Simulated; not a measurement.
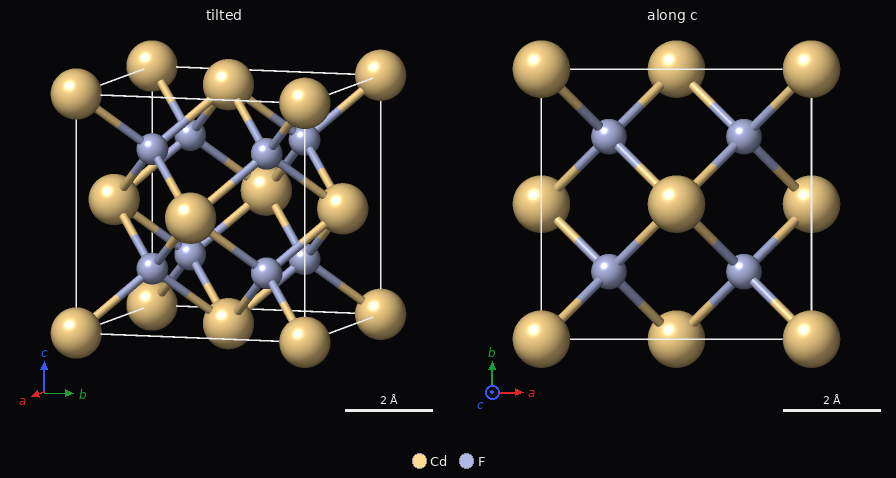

An orthographic ball-and-stick view of the structure, slightly off an axis and along the c axis. The frame is the conventional unit cell; atoms at its boundary are shown with their periodic copies.

CdF2, fluorite (CaF₂ type), space group Fm-3m (No. 225), a = 5.575 Å, b = 5.575 Å, c = 5.575 Å, α = 90.00°, β = 90.00°, γ = 90.00°. Origin of the cell: a structure type filled with these elements by a generator (whether the compound takes this form wasn't checked). The cell was then strained or its atoms displaced on purpose. A calculation with the program used it as input.

This one geometry was computed with an electronic-structure code (DFT, plane waves, PAW) at three levels of theory: HSE06, PBE and r2SCAN. It was relaxed with r2SCAN and then strained.

> Which level gives the highest pressure at this volume, and what does that say about its equilibrium volume?

Highest: PBE (-4.2 GPa), which points to the largest equilibrium volume. Lowest, with the smallest volume: r2SCAN (-9.0 GPa). Levels within 0.5 GPa of each other can't be told apart.

> How does the band gap change with the level of theory?

PBE: a gap of 2.74 eV, indirect; r2SCAN: a gap of 3.42 eV, indirect; HSE06: a gap of 4.80 eV, indirect.

> Collect the results in a table.

| level | cutoff (eV) | k-mesh of the run's cell | gap (eV) | pressure (GPa) |
| --- | --- | --- | --- | --- |
| HSE06 | 420 | 6×6×6 | 4.80 | -7.3 |
| PBE | 420 | 8×8×8 | 2.74 | -4.2 |
| r2SCAN | 500 | 8×8×8 | 3.42 | -9.0 |

Gaps are taken on the k-mesh, the band path or extra points of each run.

Wall-clock times with 3 atoms in the input: PBE single point, 0.99 s; r2SCAN single point, 2.2 s; HSE06 single point, 48 s. They ran on 4 threads (processor not recorded). This isn't a like-for-like benchmark. The program was a development build.
